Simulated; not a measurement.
Input of the run:

```
crystal:
  lattice:
    - [0.0, 3.1789070363, 3.1789070363]
    - [3.1789070363, 0.0, 3.1789070363]
    - [3.1789070363, 3.1789070363, 0.0]
  atoms:
    - { symbol: Ga, position: [0.0, 0.0, 0.0] }
    - { symbol: Bi, position: [0.25, 0.25, 0.25] }
kpoints:
  mp_grid: { grid: [8, 8, 8] }
  band_path:
    path:
      - [[0.0, 0.0, 0.0], [-0.5, -0.5, -2.17188770406e-33], [-0.375, -0.375, 0.25]]
      - [[-0.375, 1.270554530278e-17, 0.375], [0.0, 0.0, 0.0], [-8.913842947802e-19, -8.913842947802e-19, 0.5], [-0.5, -0.25, 0.25], [-0.5, -0.5, -2.17188770406e-33]]
    npoints: 10
hamiltonian:
  xc: pbe
scf:
  occupations: { method: fermi_dirac, width: 0.02 }
  n_extra_bands: 4
output:
  forces: true
  stress: true
  eigenvalues: true
  write_density: true
  write_potential: true
  elf: true
  volumetric_format: npy
```

Command:
```bash
dft run input.yaml --threads 2 --pin off --max-ram 2211MiB --backend cpu --events-out ev --progress --plain --runs-dir out
```

What will the band structure look like? The path is Γ–X–U|K–Γ–L–W–X.

A metal: 3 bands cross the Fermi level along this path. The last band that the electron count would fill rises to 0.24 eV above the Fermi level at Γ, leaving holes there, and the next band dips to 0.14 eV below it at L, holding electrons: an overlap of 0.38 eV. Bands cross the Fermi level on Γ–X, K–Γ, Γ–L and L–W, and not on X–U and W–X.

Spin-orbit coupling is left out, which matters for Bi.

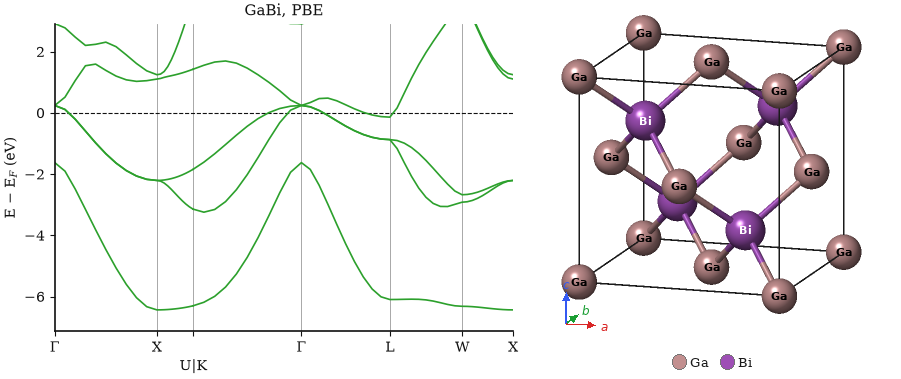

Band structure, beside the structure. Energies are counted from the Fermi level.

Run time: the PBE band structure behind this (2 atoms in its input) took 4.2 s on 2 threads of Arm Neoverse V1, with a peak memory of 0.36 GiB. The host was shared with other jobs. The program was a development build.
